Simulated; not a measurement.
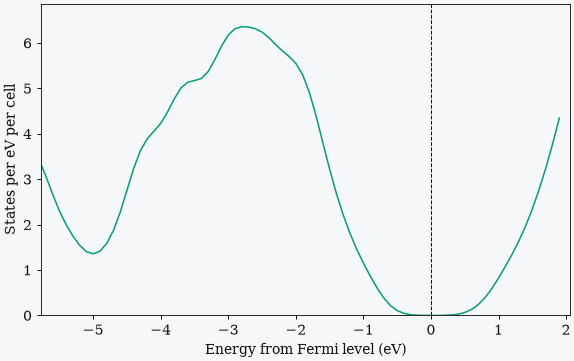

Density of states. Energies are counted from the Fermi level. The DOS curve is built from the levels of the k mesh with Gaussians 0.55 eV wide, which also blur the band edges; ripples of that width can come from the mesh.

System: AlGaP$_{2}$ (ordered alloy on zincblende lattice), space group R3m, 8 atoms in the primitive cell, relaxed with r2SCAN.

```cif
data_structure
_symmetry_space_group_name_H-M 'R3m:H'
_symmetry_Int_Tables_number 160
_cell_length_a 3.8651
_cell_length_b 3.8651
_cell_length_c 37.8605
_cell_angle_alpha 90.000
_cell_angle_beta 90.000
_cell_angle_gamma 120.000
_cell_volume 489.82
loop_
_atom_site_label
_atom_site_type_symbol
_atom_site_symmetry_multiplicity
_atom_site_Wyckoff_symbol
_atom_site_fract_x
_atom_site_fract_y
_atom_site_fract_z
_atom_site_occupancy
Al1 Al 3 a 0.66667 0.33333 0.33322 1
Al2 Al 3 a 0.66667 0.33333 0.08351 1
Ga1 Ga 3 a 0.33333 0.66667 0.16683 1
Ga2 Ga 3 a 0.00000 0.00000 0.24983 1
P1 P 3 a 0.66667 0.33333 0.02080 1
P2 P 3 a 0.33333 0.66667 0.10430 1
P3 P 3 a 0.00000 0.00000 0.18751 1
P4 P 3 a 0.66667 0.33333 0.27066 1
```

Level of theory: PBE, built-in PAW set, no spin polarisation, no spin-orbit coupling, 8×8×8 k mesh, 420 eV cutoff.

> Metal or insulator, going by the density of states?

There is a gap; over the k points computed it is 1.54 eV (indirect; the smallest direct gap on the k mesh is 1.98 eV).

LDA, GGA and most meta-GGA functionals understate gaps. The cell was built by a generator and needn't be a form met in nature.

Time and hardware: the PBE band structure behind this (8 atoms in its input) took 19 s of wall time on 4 threads of Arm Neoverse V2, with a peak memory of 0.62 GiB. The command was `dft run input.yaml --threads 4 --pin off --max-ram 6451MiB --backend cpu --events-out ev --progress --plain --runs-dir out`. The host was shared, and the program was a development build.
